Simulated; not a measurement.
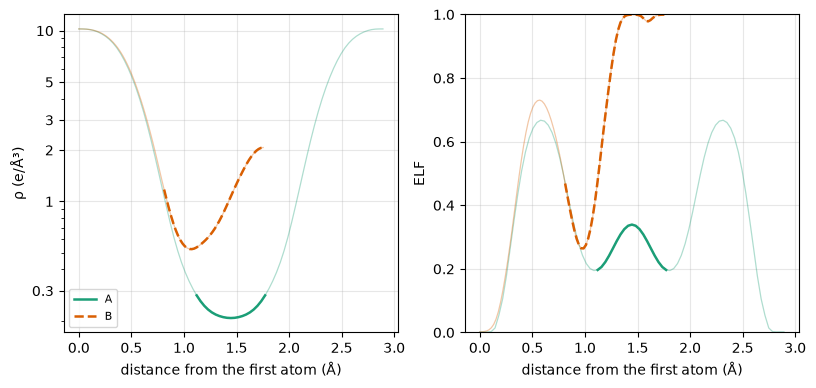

TiH. Valence pseudo-density and ELF along straight lines between neighbouring atoms. Thin, pale parts lie inside the atomic spheres.

Space group P6/mmm; a structure generated by program, which may or may not match a known phase; computed without spin polarisation.

Theory: DFT PBE, scalar-relativistic, plane waves, PAW.

The density is the valence pseudo-density of a PAW calculation; it isn't the true density close to the nuclei.

Question: Which curve belongs to which contact (Ti–H and Ti–Ti)? The first atom named is at distance zero.

Answer: Curve A: Ti–Ti (2.89 Å): the density is about 0.21 e/Å³ at the midpoint; the ELF is about 0.35 at the midpoint. Curve B: Ti–H (1.75 Å): ρ is about 0.82 e/Å³ halfway; the ELF climbs to about 1 towards the hydrogen.

Time and hardware: the PBE cell relaxation behind this (2 atoms in its input) took 27 s (wall time) on one thread of Intel Xeon Platinum 8488C (Sapphire Rapids), with a peak memory of 0.54 GiB. The host was shared, so the time is rough. The program was a development build.
